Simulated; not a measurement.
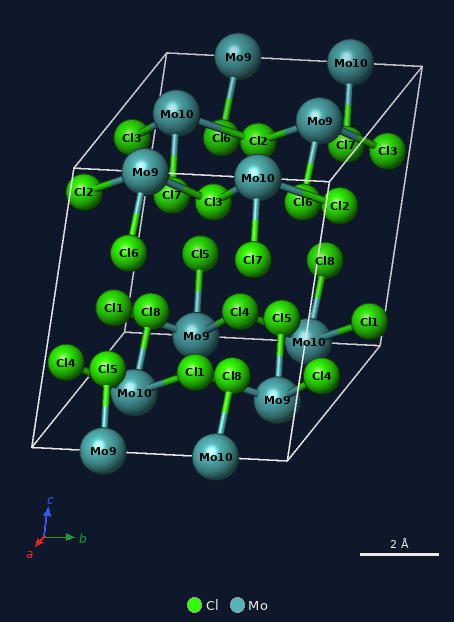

Figure 1. The structure as given in the input (ball-and-stick view of the cell 2 times as large as that of the calculation, set on its symmetry axes, seen slightly off an axis; atoms are numbered from 1 in the order of the input). Near neighbours in the crystal (not all of them lie inside the picture): Cl has 2 Mo at 2.41 to 2.51 Å; Cl has 1 Mo at 2.28 Å; Mo has 6 Cl at 2.28 to 2.51 Å.

## Two runs on MoCl4

System: MoCl4 (C2/m, 10 atoms in the cell).
Method of run 1: DFT, revPBE, plane waves, PAW, no spin polarisation.

The structure is a generated one, with these elements put on the sites of a known structure type; it need not be a known phase. Text and figures count atoms from 1; the logs count them from 0 in places.

Input file, run 1:
```yaml
crystal:
  lattice:
    - [0.0, 6.737652, 0.0]
    - [5.916205, -3.368826, 0.0]
    - [-0.546003, 3.368826, -6.063509]
  atoms:
    - { symbol: Cl, position: [0.1871, 0.2105, 0.8363] }
    - { symbol: Cl, position: [0.8129, 0.7895, 0.1637] }
    - { symbol: Cl, position: [0.2871, 0.7597, 0.1855] }
    - { symbol: Cl, position: [0.7129, 0.2403, 0.8145] }
    - { symbol: Cl, position: [0.2792, 0.7443, 0.6983] }
    - { symbol: Cl, position: [0.2332, 0.2557, 0.3017] }
    - { symbol: Cl, position: [0.7208, 0.2557, 0.3017] }
    - { symbol: Cl, position: [0.7668, 0.7443, 0.6983] }
    - { symbol: Mo, position: [0.27974, 0.0, 0.0] }
    - { symbol: Mo, position: [0.72026, 0.0, 0.0] }
  symmetry: { detect: false }
kpoints:
  mp_grid: { grid: [4, 4, 4], shift: [0, 0, 0] }
magnetization:
  spin_polarized: false
scf:
  occupations: { method: cold, width: 0.1084 }
hamiltonian:
  pseudopotentials: { kind: paw }
  xc: revpbe
basis:
  ecutwfc: 500
output:
  forces: true
  stress: true
  eigenvalues: true
```

Command:
```bash
dft run input.yaml --threads 1 --pin off --max-ram 2560MiB --backend cpu --events-out ev --progress --plain --runs-dir out
```

Hardware: 1 thread of Intel Xeon (Granite Rapids), 64 GiB of memory available, shared host.

Output, shortened to warnings, some set-up lines, iterations and results (run 1):
```
Basis set: ecut = 500 eV, 6147 PW (Γ), exchange–correlation on 100×100×108 points (8 copies of the dense FFT grid, shifted against one another)
Symmetry: 1 space group operations
k-points: 36 of 64 (time reversal used)
Initial density: superposition of atomic densities (neutral atoms: chi_scale 0, normalization atom), corrected by the library's trained network
[...]
SCF iter   1: F=—  HF=-18587.734528 eV  |F-HF|=—  |Δ(HF+E_count)|=         —  Δρ=1.34e-2  dr2=2.15e-1  ethr=1.77e-3  ⟨swp⟩=8.2  Hψ=7749  notcnv=0
SCF iter   2: F=—  HF=-18587.745104 eV  |F-HF|=—  |Δ(HF+E_count)|=   1.06e-2  S|Δr|=    0.00e0  Δρ=1.48e-2  dr2=2.88e-1  ethr=2.56e-4  ⟨swp⟩=2.0  Hψ=3960  notcnv=0  defer=72
SCF iter   3: F=—  HF=-18587.691542 eV  |F-HF|=—  |Δ(HF+E_count)|=   5.36e-2  S|Δr|=    0.00e0  Δρ=2.67e-3  dr2=1.12e-2  ethr=2.56e-4  ⟨swp⟩=2.0  Hψ=3444  notcnv=0  defer=72
SCF iter   4: F=—  HF=-18587.689733 eV  |F-HF|=—  |Δ(HF+E_count)|=   1.81e-3  S|Δr|=    0.00e0  Δρ=6.28e-4  dr2=8.62e-4  ethr=1.34e-5  ⟨swp⟩=2.2  Hψ=3288  notcnv=0  defer=72
SCF iter   5: F=—  HF=-18587.689748 eV  |F-HF|=—  |Δ(HF+E_count)|=   1.54e-5  S|Δr|=    0.00e0  Δρ=2.54e-4  dr2=3.05e-4  ethr=1.03e-6  ⟨swp⟩=2.1  Hψ=2703  notcnv=0  defer=72
SCF iter   6: F=—  HF=-18587.689730 eV  |F-HF|=—  |Δ(HF+E_count)|=   1.84e-5  S|Δr|=    0.00e0  Δρ=1.31e-4  dr2=5.99e-5  ethr=3.63e-7  ⟨swp⟩=2.0  Hψ=2436  notcnv=0  defer=72
SCF iter   7: F=—  HF=-18587.689579 eV  |F-HF|=—  |Δ(HF+E_count)|=   1.51e-4  S|Δr|=    0.00e0  Δρ=6.39e-5  dr2=2.22e-5  ethr=7.13e-8  ⟨swp⟩=2.5  Hψ=2777  notcnv=0  defer=72
SCF iter   8: F=—  HF=-18587.689577 eV  |F-HF|=—  |Δ(HF+E_count)|=   1.67e-6  S|Δr|=    0.00e0  Δρ=4.23e-5  dr2=8.60e-6  ethr=2.65e-8  ⟨swp⟩=2.1  Hψ=2738  notcnv=0  defer=72
SCF iter   9: F=—  HF=-18587.689576 eV  |F-HF|=—  |Δ(HF+E_count)|=   1.01e-6  S|Δr|=    0.00e0  Δρ=1.56e-5  dr2=1.08e-6  ethr=1.02e-8  ⟨swp⟩=2.7  Hψ=2763  notcnv=0  defer=72
SCF iter  10: F=-18587.689576 eV  HF=-18587.689576 eV  |F-HF|=1.27e-8  |Δ(HF+E_count)|=   1.57e-7  S|Δr|=    0.00e0  Δρ=4.31e-6  dr2=6.04e-8  ethr=1.19e-10  ⟨swp⟩=11.1  …
SCF 1 converged in 10 iterations: F = -18587.689576 eV  dr2 = 6.04e-8
SCF converged after 10 iterations
Stability not checked: this state was not tested for a lower state beside it, because cold or Methfessel-Paxton smearing, or corrected tetrahedra, fill the levels in a way that the test cannot read (fill_not_monotonic; see scf.lower_state_search)
Free energy (F): -18587.689576 eV
Harris-Foulkes:  -18587.689576 eV  (|F-HF|=1.27e-8)
Internal energy: -18587.672580 eV  (E = F + TS)
E sigma→0 (E₀):  -18587.683911 eV
Entropy (-TS):   -0.016996 eV (-1.700 meV/atom)
Fermi energy:    5.220267 eV
Step filling:    the computed levels leave a gap of 0.0009 eV = 0.0 smearing widths at the electron count; against every level under it full and every level over it empty, smearing changes F+E_penalty+E_count by -8.829 meV and its σ→0 estimate by -3.164 meV
--- Per-component energies (eV) ---
  E_band       = -687.881734
  E_kinetic    = 2161.513309
  E_local      = -6116.845296  (includes V_loc(G=0)·N_el)
  E_nonlocal   = 507.204107
  E_hartree    = 2221.219316
  E_xc         = -1220.716810
  E_vxc        = -1426.807236  (∫ρ·V_xc dr)
  E_paw        = -11703.010842  (= ΣΔE_a)
  E_vpaw       = -255.375699  (= ΣTr[D̂ρ^β])
  E_aug_tail   = 0.000296  (compensation charges beyond the density's cutoff)
  E_ewald      = -4436.656282
  E_core_change = -0.380380  (= ΣΔE_core)
  E_smearing   = -0.016996  (= −TS)
  E_closure    = 0.000000  (closes the sum)
  Σ components = -18587.689576   (vs F -18587.689576, Δ=0.00e0)
--- Forces (eV/Å), atoms counted from 1 ---
  atom   1  Cl    -0.20540368    -0.00001179    -0.16879470
  atom   2  Cl     0.20540374     0.00001187     0.16879481
  atom   3  Cl     0.18461824    -0.00000505     0.12735763
  atom   4  Cl    -0.18461825     0.00000499    -0.12735757
  atom   5  Cl    -0.11901467     0.14085782     0.15311211
  atom   6  Cl     0.11901753     0.14085763    -0.15311376
  atom   7  Cl     0.11901440    -0.14085789    -0.15311164
  atom   8  Cl    -0.11901759    -0.14085760     0.15311392
  atom   9  Mo    -0.00003368     1.15912890    -0.00002064
  atom  10  Mo     0.00003397    -1.15912897     0.00002008
  max |Σ_I F_I| component: 2.41e-7 eV/Å
--- Stress (GPa, compression-positive) ---
        2.516785      -0.000003      -1.123974
       -0.000003      -1.133050       0.000001
       -1.123974       0.000001       3.169602
  P = ⅓ Tr σ = 1.5178 GPa (15.178 kbar)
```

For run 2 the input was changed thus:
```diff
-  symmetry: { detect: false }
+  symmetry: { tolerance: 0.0003 }
-  xc: revpbe
+  xc: r2scan
```

Predict how the results change.

The total energies belong to different methods, so their difference says nothing on which is more stable or more accurate. The pressure goes from 1.52 to −1.59 GPa. The largest force goes from 1.159 to 1.373 eV/Å. The functional changes from revPBE to r2SCAN. The SCF takes 9 iterations against 10. The irreducible k-points go from 36 to 24.

Output, shortened to warnings, some set-up lines, iterations and results (run 2):
```
Basis set: ecut = 500 eV, 6147 PW (Γ), exchange–correlation on 200×200×216 points (64 copies of the dense FFT grid, shifted against one another)
Symmetry: 4 space group operations
k-points: 24 of 64
Initial density: superposition of atomic densities (neutral atoms: chi_scale 0, normalization atom), corrected by the library's trained network
[...]
SCF iter   1: F=—  HF=-18613.844200 eV  |F-HF|=—  |Δ(HF+E_count)|=         —  Δρ=1.71e-2  dr2=8.02e-1  dr2_τ=1.78e-1  ethr=1.77e-3  ⟨swp⟩=8.2  Hψ=5141  notcnv=0
SCF iter   2: F=—  HF=-18613.818081 eV  |F-HF|=—  |Δ(HF+E_count)|=   2.61e-2  S|Δr|=    0.00e0  Δρ=1.05e-2  dr2=1.63e-1  dr2_τ=3.44e-2  ethr=9.55e-4  ⟨swp⟩=2.5  Hψ=2608  …
SCF iter   3: F=—  HF=-18613.794099 eV  |F-HF|=—  |Δ(HF+E_count)|=   2.40e-2  S|Δr|=    0.00e0  Δρ=5.23e-3  dr2=6.57e-2  dr2_τ=3.21e-3  ethr=1.94e-4  ⟨swp⟩=2.0  Hψ=2361  …
SCF iter   4: F=—  HF=-18613.787461 eV  |F-HF|=—  |Δ(HF+E_count)|=   6.64e-3  S|Δr|=    0.00e0  Δρ=2.36e-3  dr2=2.02e-2  dr2_τ=1.75e-4  ethr=7.83e-5  ⟨swp⟩=1.0  Hψ=1200  …
SCF iter   5: F=—  HF=-18613.784909 eV  |F-HF|=—  |Δ(HF+E_count)|=   2.55e-3  S|Δr|=    0.00e0  Δρ=5.85e-4  dr2=1.25e-3  dr2_τ=3.26e-5  ethr=2.40e-5  ⟨swp⟩=2.0  Hψ=1224  …
SCF iter   6: F=—  HF=-18613.784804 eV  |F-HF|=—  |Δ(HF+E_count)|=   1.05e-4  S|Δr|=    0.00e0  Δρ=2.37e-4  dr2=1.16e-4  dr2_τ=7.70e-6  ethr=1.49e-6  ⟨swp⟩=2.1  Hψ=1741  …
SCF iter   7: F=—  HF=-18613.784810 eV  |F-HF|=—  |Δ(HF+E_count)|=   6.21e-6  S|Δr|=    0.00e0  Δρ=5.13e-5  dr2=4.33e-6  dr2_τ=3.14e-7  ethr=1.39e-7  ⟨swp⟩=2.1  Hψ=1850  …
SCF iter   8: F=—  HF=-18613.784651 eV  |F-HF|=—  |Δ(HF+E_count)|=   1.59e-4  S|Δr|=    0.00e0  Δρ=1.50e-5  dr2=5.51e-7  dr2_τ=5.16e-8  ethr=5.15e-9  ⟨swp⟩=2.0  Hψ=2089  …
SCF iter   9: F=-18613.784651 eV  HF=-18613.784651 eV  |F-HF|=7.28e-12  |Δ(HF+E_count)|=   1.59e-7  S|Δr|=    0.00e0  Δρ=4.89e-6  dr2=6.21e-8  dr2_τ=4.20e-9  ethr=1.19e-10  …
SCF 1 converged in 9 iterations: F = -18613.784651 eV  dr2 = 6.21e-8
SCF converged after 9 iterations
Stability not checked: this state was not tested for a lower state beside it, because cold or Methfessel-Paxton smearing, or corrected tetrahedra, fill the levels in a way that the test cannot read (fill_not_monotonic; see scf.lower_state_search)
Free energy (F): -18613.784651 eV
Harris-Foulkes:  -18613.784651 eV  (|F-HF|=7.28e-12)
Internal energy: -18613.780120 eV  (E = F + TS)
E sigma→0 (E₀):  -18613.783141 eV
Entropy (-TS):   -0.004531 eV (-0.453 meV/atom)
Fermi energy:    4.954263 eV
Step filling:    the computed levels leave a gap of 0.0027 eV = 0.0 smearing widths at the electron count; against every level under it full and every level over it empty, smearing changes F+E_penalty+E_count by -3.445 meV and its σ→0 estimate by -1.935 meV
--- Per-component energies (eV) ---
  E_band       = -758.790814
  E_kinetic    = 2153.268968
  E_local      = -6099.052291  (includes V_loc(G=0)·N_el)
  E_nonlocal   = 509.670473
  E_hartree    = 2206.647318
  E_xc         = -1182.396951
  E_vxc        = -1577.706244  (∫ρ·V_xc dr)
  E_paw        = -11763.727991  (= ΣΔE_a)
  E_vpaw       = -247.295589  (= ΣTr[D̂ρ^β])
  E_aug_tail   = 0.000296  (compensation charges beyond the density's cutoff)
  E_vtau       = 89.032114  (kinetic-family band-sum trace: ∫τ·v_τ [+ j·A + Jᵃ·Aᵃ] dr)
  E_ewald      = -4436.656282
  E_core_change = -1.533662  (= ΣΔE_core)
  E_smearing   = -0.004531  (= −TS)
  E_closure    = 0.000000  (closes the sum)
  Σ components = -18613.784651   (vs F -18613.784651, Δ=0.00e0)
--- Forces (eV/Å), atoms counted from 1 ---
  atom   1  Cl    -0.27524115     0.00000000    -0.22849369
  atom   2  Cl     0.27524115    -0.00000000     0.22849369
  atom   3  Cl     0.24189622    -0.00000000     0.17806171
  atom   4  Cl    -0.24189622     0.00000000    -0.17806171
  atom   5  Cl    -0.03132708     0.18767269     0.03181781
  atom   6  Cl     0.03132708     0.18767269    -0.03181781
  atom   7  Cl     0.03132708    -0.18767269    -0.03181781
  atom   8  Cl    -0.03132708    -0.18767269     0.03181781
  atom   9  Mo     0.00000000     1.37308822     0.00000000
  atom  10  Mo     0.00000000    -1.37308822    -0.00000000
  max |Σ_I F_I| component: 2.22e-16 eV/Å
--- Stress (GPa, compression-positive) ---
       -0.435121       0.000000      -0.904030
        0.000000      -4.464634       0.000000
       -0.904030       0.000000       0.119346
  P = ⅓ Tr σ = -1.5935 GPa (-15.935 kbar)
```

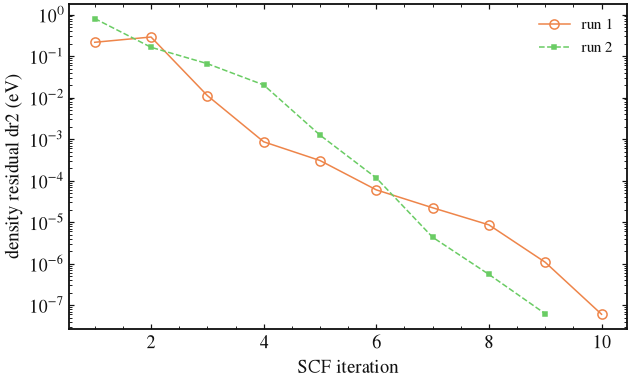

Figure 2. Convergence of the two runs: density residual dr2 against the SCF iteration. Run 1 takes 10 iterations in all, and run 2 takes 9.

The two runs side by side:

| quantity | run 1 | run 2 |
| --- | --- | --- |
| outcome | converged | converged |
| free energy per atom (eV) | −1858.7690 | −1861.3785 |
| energy per atom, smearing taken to zero (eV) | −1858.7684 | −1861.3783 |
| pressure (GPa) | 1.52 | −1.59 |
| largest force (eV/Å) | 1.159 | 1.373 |
| SCF iterations | 10 | 9 |
| irreducible k-points | 36 | 24 |
| plane waves at Γ | 6147 | 6147 |
| wall time (shared host) | 28 s | 26 s |
